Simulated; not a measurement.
# What a change does: single-point calculation on Cu

System: Cu (Im-3m, 1 atom in the cell).
Method of run A: DFT r2SCAN, scalar-relativistic, plane waves, PAW, no spin polarisation.

The structure was made by a generator; it need not be a known phase. Text and figures count atoms from 1; the logs count them from 0 in places.

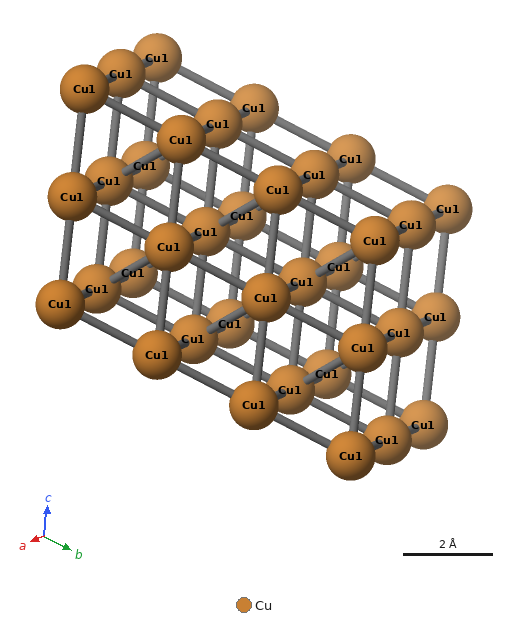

The structure as given in the input (ball-and-stick view of the cell of the calculation, repeated 2 × 3 × 2, seen slightly off an axis; atoms are numbered from 1 in the order of the input).

### The input, run A
```yaml
crystal:
  lattice:
    - [-1.4411503906, 1.4411503906, 1.4411503906]
    - [1.4411503906, -1.4411503906, 1.4411503906]
    - [1.4411503906, 1.4411503906, -1.4411503906]
  atoms:
    - { symbol: Cu, position: [0.0, 0.0, 0.0] }
basis:
  ecutwfc: 600
  ecutrho_ratio: 5
kpoints:
  mp_grid: { grid: [20, 20, 20] }
hamiltonian:
  xc: r2scan
scf:
  occupations: { method: gaussian, width: 0.05 }
output:
  forces: true
  stress: true
  eigenvalues: true
```

Hardware: 2 threads of an Arm (aarch64) CPU, shared host.

### Output, shortened to warnings, some set-up lines, iterations and results (run A)
```
Basis set: ecut = 600 eV, 381 PW (Γ), exchange–correlation on 96×96×96 points (64 copies of the dense FFT grid, shifted against one another)
Symmetry: 48 space group operations
k-points: 256 of 8000
Initial density: superposition of atomic densities (neutral atoms: chi_scale 0, normalization atom), corrected by the library's trained network
[...]
SCF iter   1: F=—  HF=-6631.208113 eV  |F-HF|=—  |Δ(HF+E_count)|=         —  Δρ=4.00e-2  dr2=1.05e-1  dr2_τ=8.78e-4  ethr=1.77e-3  ⟨swp⟩=5.5  Hψ=17984  notcnv=0
SCF iter   2: F=—  HF=-6631.222722 eV  |F-HF|=—  |Δ(HF+E_count)|=   1.46e-2  Δρ=4.15e-2  dr2=1.13e-1  dr2_τ=1.11e-3  ethr=5.54e-4  ⟨swp⟩=2.2  Hψ=8069  notcnv=0  defer=119
SCF iter   3: F=—  HF=-6631.189329 eV  |F-HF|=—  |Δ(HF+E_count)|=   3.34e-2  Δρ=1.87e-3  dr2=2.30e-4  dr2_τ=6.08e-6  ethr=5.54e-4  ⟨swp⟩=2.2  Hψ=6088  notcnv=0  defer=119
SCF iter   4: F=—  HF=-6631.189245 eV  |F-HF|=—  |Δ(HF+E_count)|=   8.34e-5  Δρ=7.03e-4  dr2=4.53e-5  dr2_τ=1.32e-6  ethr=1.21e-6  ⟨swp⟩=2.0  Hψ=6230  notcnv=0  defer=119
SCF iter   5: F=—  HF=-6631.189247 eV  |F-HF|=—  |Δ(HF+E_count)|=   1.72e-6  Δρ=1.71e-4  dr2=2.12e-6  dr2_τ=4.47e-8  ethr=2.39e-7  ⟨swp⟩=1.7  Hψ=4282  notcnv=0  defer=119
SCF iter   6: F=-6631.189250 eV  HF=-6631.189250 eV  |F-HF|=1.96e-9  |Δ(HF+E_count)|=   3.48e-6  Δρ=8.92e-6  dr2=3.94e-9  dr2_τ=1.43e-9  ethr=5.26e-10  ⟨swp⟩=4.8  Hψ=16907  …
SCF 1 converged in 6 iterations: F = -6631.189250 eV  dr2 = 3.94e-9
SCF converged after 6 iterations
Free energy (F): -6631.189250 eV
Harris-Foulkes:  -6631.189250 eV  (|F-HF|=1.96e-9)
Internal energy: -6631.188368 eV  (E = F + TS)
E sigma→0 (E₀):  -6631.188809 eV
Entropy (-TS):   -0.000882 eV (-0.882 meV/atom)
Fermi energy:    16.256616 eV
--- Per-component energies (eV) ---
  E_band       = -391.125534
  E_kinetic    = 299.396006
  E_local      = -4085.932077  (includes V_loc(G=0)·N_el)
  E_nonlocal   = 396.216491
  E_hartree    = 1803.562536
  E_xc         = -83.477422
  E_vxc        = -124.171408  (∫ρ·V_xc dr)
  E_paw        = -1678.947237  (= ΣΔE_a)
  E_vpaw       = -492.693887  (= ΣTr[D̂ρ^β])
  E_aug_tail   = 0.000074  (compensation charges beyond the density's cutoff)
  E_vtau       = 8.928906  (kinetic-family band-sum trace: ∫τ·v_τ [+ j·A + Jᵃ·Aᵃ] dr)
  E_ewald      = -3281.705631
  E_core_change = -0.301108  (= ΣΔE_core)
  E_smearing   = -0.000882  (= −TS)
  E_closure    = 0.000000  (closes the sum)
  Σ components = -6631.189250   (vs F -6631.189250, Δ=0.00e0)
--- Forces (eV/Å), atoms counted from 1 ---
  atom   1  Cu    -0.00000000     0.00000000    -0.00000000
  max |Σ_I F_I| component: 2.22e-31 eV/Å
--- Stress (GPa, compression-positive) ---
       -6.150832      -0.000000       0.000000
       -0.000000      -6.150832      -0.000000
       -0.000000       0.000000      -6.150832
  P = ⅓ Tr σ = -6.1508 GPa (-61.508 kbar)
```

For run B the input was changed thus:
```diff
-  mp_grid: { grid: [20, 20, 20] }
+  mp_grid: { grid: [10, 10, 10] }
-  xc: r2scan
+  xc: pbe
```

What does this change do to the results?

The total energies belong to different methods, so their difference says nothing on which is more stable or more accurate. The pressure goes from −6.15 to 0.07 GPa. The functional changes from r2SCAN to PBE. The number of SCF iterations is the same. The irreducible k-points go from 256 to 47.

### Output, shortened to warnings, some set-up lines, iterations and results (run B)
```
Basis set: ecut = 600 eV, 381 PW (Γ), exchange–correlation on 48×48×48 points (8 copies of the dense FFT grid, shifted against one another)
Symmetry: 48 space group operations
k-points: 47 of 1000
Initial density: superposition of atomic densities (neutral atoms: chi_scale 0, normalization atom), corrected by the library's trained network
[...]
SCF iter   1: F=—  HF=-6625.117857 eV  |F-HF|=—  |Δ(HF+E_count)|=         —  Δρ=2.39e-3  dr2=3.00e-4  ethr=1.77e-3  ⟨swp⟩=5.4  Hψ=3316  notcnv=0
SCF iter   2: F=—  HF=-6625.117854 eV  |F-HF|=—  |Δ(HF+E_count)|=   3.11e-6  Δρ=9.70e-4  dr2=2.86e-5  ethr=1.58e-6  ⟨swp⟩=2.1  Hψ=1319  notcnv=0
SCF iter   3: F=—  HF=-6625.117866 eV  |F-HF|=—  |Δ(HF+E_count)|=   1.24e-5  Δρ=3.77e-4  dr2=3.51e-6  ethr=1.51e-7  ⟨swp⟩=2.0  Hψ=981  notcnv=0
SCF iter   4: F=-6625.117870 eV  HF=-6625.117870 eV  |F-HF|=1.98e-8  |Δ(HF+E_count)|=   3.17e-6  Δρ=2.45e-5  dr2=2.71e-8  ethr=1.85e-8  ⟨swp⟩=2.0  Hψ=896  notcnv=0
SCF iter   5: F=-6625.117870 eV  HF=-6625.117870 eV  |F-HF|=2.95e-10  |Δ(HF+E_count)|=   2.36e-8  Δρ=1.96e-6  dr2=1.11e-10  ethr=1.42e-10  ⟨swp⟩=2.6  Hψ=1107  notcnv=0
SCF iter   6: F=-6625.117870 eV  HF=-6625.117870 eV  |F-HF|=3.64e-12  |Δ(HF+E_count)|=  1.07e-10  Δρ=2.61e-7  dr2=1.24e-12  ethr=1.00e-12  ⟨swp⟩=1.9  Hψ=2150  notcnv=0
SCF 1 converged in 6 iterations: F = -6625.117870 eV  dr2 = 1.24e-12
SCF converged after 6 iterations
Free energy (F): -6625.117870 eV
Harris-Foulkes:  -6625.117870 eV  (|F-HF|=3.64e-12)
Internal energy: -6625.116784 eV  (E = F + TS)
E sigma→0 (E₀):  -6625.117327 eV
Entropy (-TS):   -0.001086 eV (-1.086 meV/atom)
Fermi energy:    16.494118 eV
--- Per-component energies (eV) ---
  E_band       = -364.607055
  E_kinetic    = 299.608209
  E_local      = -4075.163209  (includes V_loc(G=0)·N_el)
  E_nonlocal   = 390.726488
  E_hartree    = 1794.420041
  E_xc         = -89.419446
  E_vxc        = -115.386795  (∫ρ·V_xc dr)
  E_paw        = -1663.583309  (= ΣΔE_a)
  E_vpaw       = -453.231893  (= ΣTr[D̂ρ^β])
  E_aug_tail   = 0.000074  (compensation charges beyond the density's cutoff)
  E_ewald      = -3281.705631
  E_smearing   = -0.001086  (= −TS)
  E_closure    = -0.000000  (closes the sum)
  Σ components = -6625.117870   (vs F -6625.117870, Δ=0.00e0)
--- Forces (eV/Å), atoms counted from 1 ---
  atom   1  Cu    -0.00000000     0.00000000    -0.00000000
  max |Σ_I F_I| component: 1.36e-31 eV/Å
--- Stress (GPa, compression-positive) ---
        0.066851       0.000000       0.000000
        0.000000       0.066851       0.000000
       -0.000000      -0.000000       0.066851
  P = ⅓ Tr σ = 0.0669 GPa (0.669 kbar)
```

### The two runs side by side

```tsv
quantity	run A	run B
outcome	converged	converged
free energy per atom (eV)	−6631.1893	−6625.1179
energy per atom, smearing taken to zero (eV)	−6631.1888	−6625.1173
gap on the mesh (eV)	0.00	0.00
pressure (GPa)	−6.15	0.07
largest force (eV/Å)	0.000	0.000
SCF iterations	6	6
irreducible k-points	256	47
plane waves at Γ	381	381
wall time (shared host)	4.2 s	0.64 s
```

For run A: The cell is under a tension of 6.2 GPa at this level, so it is not at its volume of zero pressure.
